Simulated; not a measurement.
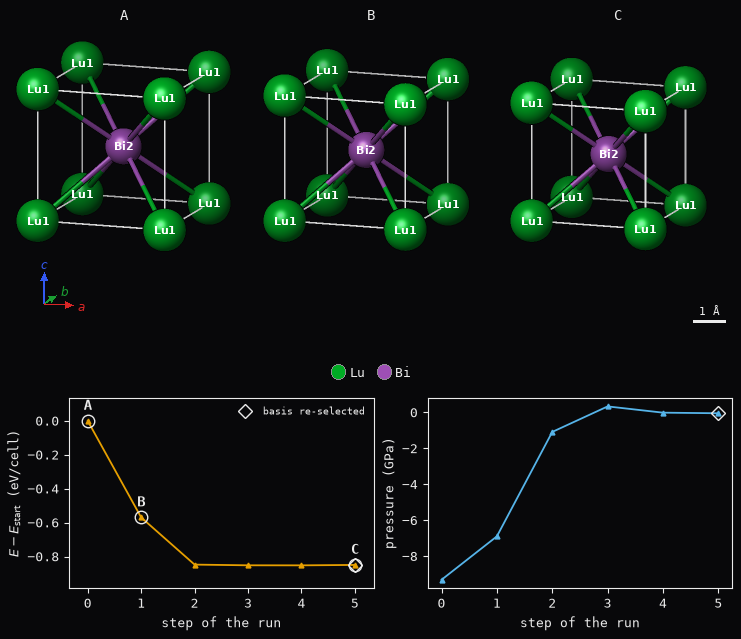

Frames of a relaxation of solid LuBi (built on the CsCl type), marked on the history of the run. The picture is a ball-and-stick view of the cell of the calculation, seen slightly off an axis.

These are results of DFT, PBE, plane waves, PAW, not measurements.

Input file:
```yaml
crystal:
  lattice:
    - [4.2830441045, 0.0, 0.0]
    - [0.0, 4.2830441045, 0.0]
    - [0.0, 0.0, 4.2830441045]
  atoms:
    - { symbol: Lu, position: [0.0, 0.0, 0.0] }
    - { symbol: Bi, position: [0.5, 0.5, 0.5] }
kpoints:
  mp_grid: { grid: [6, 6, 6] }
hamiltonian:
  xc: pbe
scf:
  occupations: { method: fermi_dirac, width: 0.02 }
relax:
  f_tol: 0.005
  cell: {}
output:
  write_density: true
  write_potential: true
  elf: true
  volumetric_format: npy
```

Run as
```bash
dft run input.yaml --threads 2 --pin off --max-ram 2211MiB --backend cpu --events-out ev --progress --plain --runs-dir out
```

> Describe the path.

The atoms keep their places relative to the cell (all moves are under 0.005 Å). Cell: a = b = c 4.283 → 3.839 Å (−10.4 %). Volume −28.0 %. Near-neighbour distances that change, for instance: Lu1–Bi2 3.709 → 3.325 Å. The space group stays Pm-3m (No. 221). After 4 accepted moves (5 points after the start) the energy has fallen by 0.850 eV per cell of the calculation. All forces vanish by symmetry, so only the cell relaxes. The pressure goes from −9.31 to −0.04 GPa. At 1 point the geometry stayed and the basis and grid were re-selected for the new cell (energy shift of 2.4 meV per cell of the calculation at most each time). From step 0 to 1: volume −13.9 %, energy −0.570 eV per cell of the calculation. From step 1 to 5: volume −16.3 %, energy −0.280 eV per cell of the calculation.

| step | E − E(0), meV/atom | pressure, GPa | volume, Å³/atom | note |
| --- | --- | --- | --- | --- |
| 0 | 0.00 | -9.31 | 39.285 |  |
| 1 | -284.82 | -6.90 | 33.815 |  |
| 2 | -423.91 | -1.08 | 28.878 |  |
| 3 | -425.95 | 0.34 | 28.114 |  |
| 4 | -426.08 | -0.01 | 28.292 |  |
| 5 | -424.86 | -0.04 | 28.292 | same geometry, new basis |

Timing: the PBE relaxation behind this (2 atoms in its input) took 9.1 s (wall time) on 2 threads of Arm Neoverse V1, with a peak memory of 0.38 GiB. The host was shared, so the time is rough. The program was a development build.
